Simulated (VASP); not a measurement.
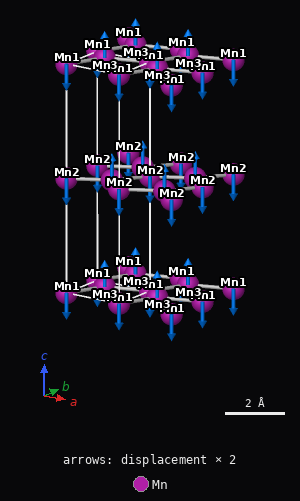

This is a relaxation of a crystal of Mn (a generated structure, set up in P6_3mc). The starting structure is drawn; blue arrows show the displacements (the part carried along by the change of the cell is left out), 2 times their true length.

Style: ball-and-stick. Shown: the cell of the calculation, repeated 2 × 2 × 1 with one cell outlined, slightly off an axis.

The run lets cell and atoms move.

Computed with Kohn-Sham DFT of a periodic cell, PBE, VASP PAW PBE potentials, recommended (VASP).

The input:
```
PREC = Accurate
ENCUT = 600
EDIFF = 1E-6
ISMEAR = 0
SIGMA = 0.1
LREAL = F
LASPH = T
NELM = 100
ALGO = Normal
ISIF = 3
LWAVE = F
LCHARG = F
GGA = PE
IBRION = 2
NSW = 90
EDIFFG = -0.04
```

Run as
```bash
cat potpaw_PBE.64/Mn_pv/POTCAR > POTCAR
mpirun -np 1 vasp_std > vasp.out
```

Question: Describe the change and its energy.

Answer: The largest moves relative to the cell, 0.47 Å, are those of Mn atoms. The drawn cell changes as follows: a = b 2.878 → 3.529 Å (+22.6 %), c 7.912 → 4.583 Å (−42.1 %); the volume changes by −12.9 %. Near-neighbour distances that change, for instance: Mn–Mn 4.254 → 2.434 Å, Mn–Mn 3.956 → 2.291 Å, Mn–Mn 1.662 → 2.253 Å. New near contacts form, among them: Mn–Mn (3.96 → 2.29 Å), Mn–Mn (4.25 → 2.43 Å). Bond angles that change, for instance: Mn–Mn–Mn 119.9° → 103.1°. The space group stays P6_3mc (No. 186). After 28 geometry steps the energy has fallen by 5361 meV per atom. Largest force component: 5.1 eV/Å at the start, 0.012 eV/Å at the end. Pressure: 160.37 GPa at the start and 0.14 GPa at the end. At step 1 the optimiser overshot: the energy rose above the start, and later steps came back. The volume changes by over a tenth within one run on a fixed set of plane waves, so the end point should be relaxed again from the new cell.

Limits of the set-up: the k-point mesh may be coarse for a cell with partly filled bands; an element that often carries a moment was run without spin polarisation.

The PBE cell relaxation behind this (4 atoms in its input) took 17 min of wall time on one MPI rank of Intel Xeon Platinum 8488C (Sapphire Rapids). The host was shared, so the time is rough.
